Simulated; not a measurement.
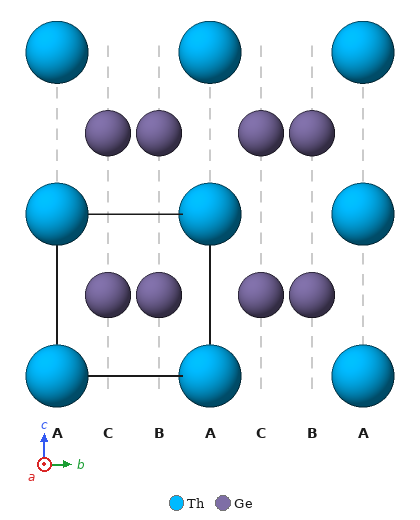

The picture looks along a close-packed row of the hexagonal mesh; c points upwards. The dashed lines mark the three columns A (0, 0), B (1/3, 2/3) and C (2/3, 1/3). The sequence starts with the first layer at or above the cell's origin.

ThGe₂ (space group P6/mmm, No. 191). Coordinates: coordinates from a relaxation at fixed volume with DFT LDA, scalar-relativistic, plane waves, PAW; the starting structure was generated, so it need not be a known form of this composition.

Question: List the layers of one repeat.

Answer: Th(A) – Ge(B)+Ge(C) (two layers in 3.97 Å).

The LDA fixed-volume relaxation behind this (3 atoms in its input) needed 7.2 s of wall time on 4 threads (processor not recorded). The program was a development build.
